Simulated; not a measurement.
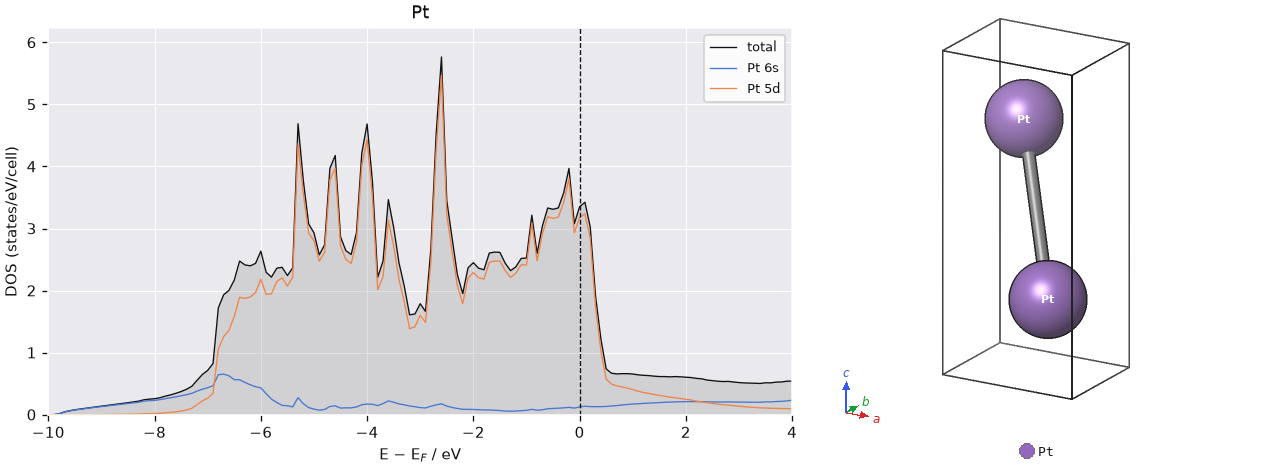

Density of states of Pt, space group P6_3/mmc, 2 atoms in the cell, hcp type, beside the structure. Method: DFT PBE, spin-orbit coupling, plane waves, PAW, 18×18×10 k mesh, 600 eV cutoff, Gaussian smearing of 0.05 eV. Energies are counted from the Fermi level. The partial curves are projected on Löwdin-orthogonalised atomic shells.

It is a metal. The density of states at the Fermi level isn't well fixed here: it changes fast, and within 0.3 eV it runs from 1.9 to 4 per eV and cell. By projected weight, the states within 0.3 eV of the Fermi level are Pt 5d almost alone. Over the range shown, the centre of the Pt 5d weight lies 2.9 eV below the Fermi level, and about 90 % of the shell is filled.

The run behind this (2 atoms in its input, 3 SCF iterations) took 95 s (wall time) on 4 threads (processor not recorded). The program was a development build.
